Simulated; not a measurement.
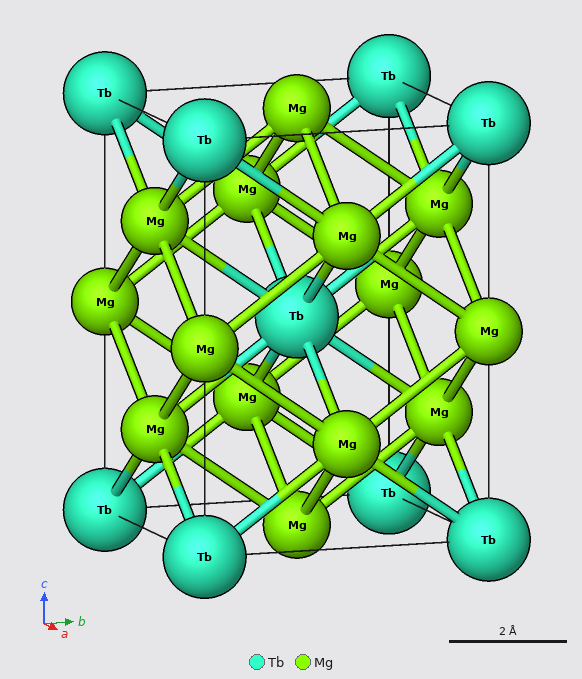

The structure above is drawn in ball-and-stick style and viewed slightly off an axis. Lines trace the edges of the conventional unit cell.

Cell dimensions are a = 5.09 Å, b = 5.19 Å, c = 7.26 Å, α = 90.00°, β = 90.00°, γ = 90.00°.

> Count the atoms and give the formula.

TbMg₃. The cell holds 2 Tb, 6 Mg, counting shared atoms by their share.

> Lattice type?

Body-centred orthorhombic.

> Give the space group.

Immm (No. 71), with Tb on 2a, Mg on 2c and Mg on 4j.

> Describe the environment of the Tb atoms.

Each Tb has eight Mg in a cubic arrangement at about 3.1 Å.

> Describe the bonded network.

The bonds build a three-dimensional framework.

The structure comes from a structure type known for this compound. The cell was then strained or its atoms displaced on purpose. It was set up as input for a calculation with the program.

Time and hardware: the PBEsol single point behind this (4 atoms in its input) was stopped at its time limit after 96 s of wall time on 4 threads (processor not recorded). The program was a development build.
